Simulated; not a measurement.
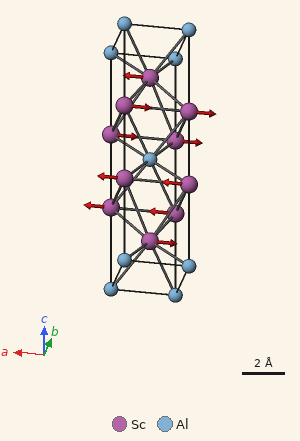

One vibrational mode of crystalline Sc₂Al (a generated structure) at the zone centre. The red arrows give the relative displacements of the atoms. Style: ball-and-stick. Shown: the conventional cell (2 times the calculation's cell), from a free direction. Lengths and directions refer to the drawn axes.

Computed with DFT PBE, scalar-relativistic, plane waves, PAW. Set-up: plane-wave cutoff 420 eV; k-point mesh 20 × 20 × 20; occupations fermi dirac; smearing width 0.15 eV; no spin polarisation.

The frequencies depend somewhat on the k-mesh and the smearing.

> What mode is this, and where does it lie in the spectrum?

This is the E_g mode (doubly degenerate; one member of the set is drawn) at 173 cm⁻¹, the lowest optical level, Raman-active by symmetry. The Al atoms stay at rest; atoms of one kind move against one another, with no net shift of their sublattice.

Run time: the PBE phonon run behind this took 13 min on one thread of AMD EPYC 9R45 (Zen 5), with a peak memory of 1.8 GiB. The host was shared with other jobs. The program was a development build.
